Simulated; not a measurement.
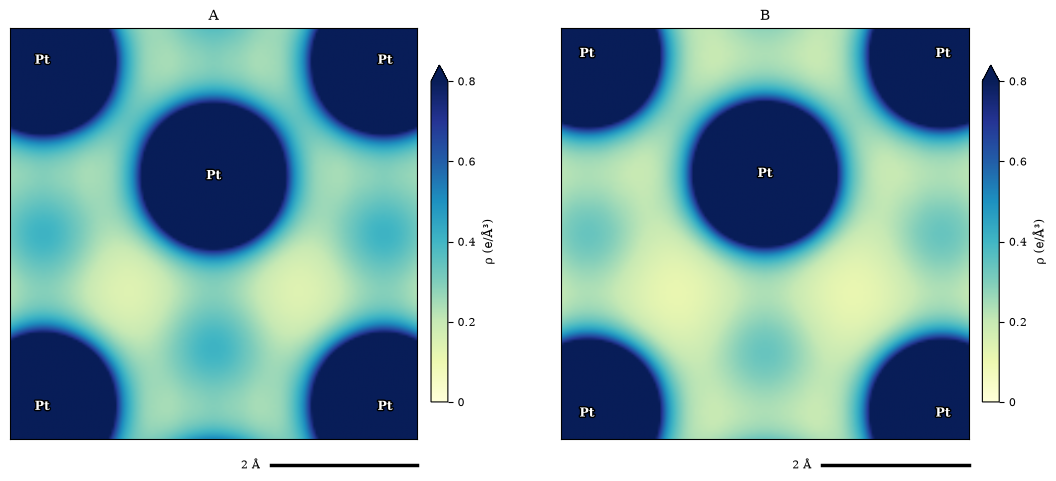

Pt. The valence charge density (pseudo) of two cells that differ in size, on the (110) plane of each (indices in the axes of the calculation cell), at one length scale and on one colour scale: B has 17.0 Å³ an atom and A 15.2.

All numbers below come from DFT, PBEsol, plane waves (420 eV) with PAW, scalar-relativistic.

The larger cell:

```xyz
2
Lattice="-1.5732 1.9020 1.3997 1.9020 -1.5732 1.3997 3.3947 3.3947 -0.7976" Properties=species:S:1:pos:R:3 pbc="T T T"
Pt    1.7570   -1.4282    1.3997
Pt    1.1380    2.5855    1.0009
```

The smaller cell: a = 2.732 Å, b = 2.732 Å, c = 4.686 Å, α = 90.00°, β = 90.00°, γ = 120.00°.

What changes from the larger cell to the smaller?

From the larger cell to the smaller, one Pt–Pt contact goes from 2.93 to 2.83 Å, and the density at its midpoint from 0.29 to 0.35 e/Å³.

Time and hardware: of two timed runs behind this (inputs of 2 atoms), the shorter needed 8.5 s of wall time and the longer 16 s, on 2 threads of Arm Neoverse V2. Of these: PBEsol equation of state, 8.5 s. The hosts were shared, so the times are rough. The program was a development build.
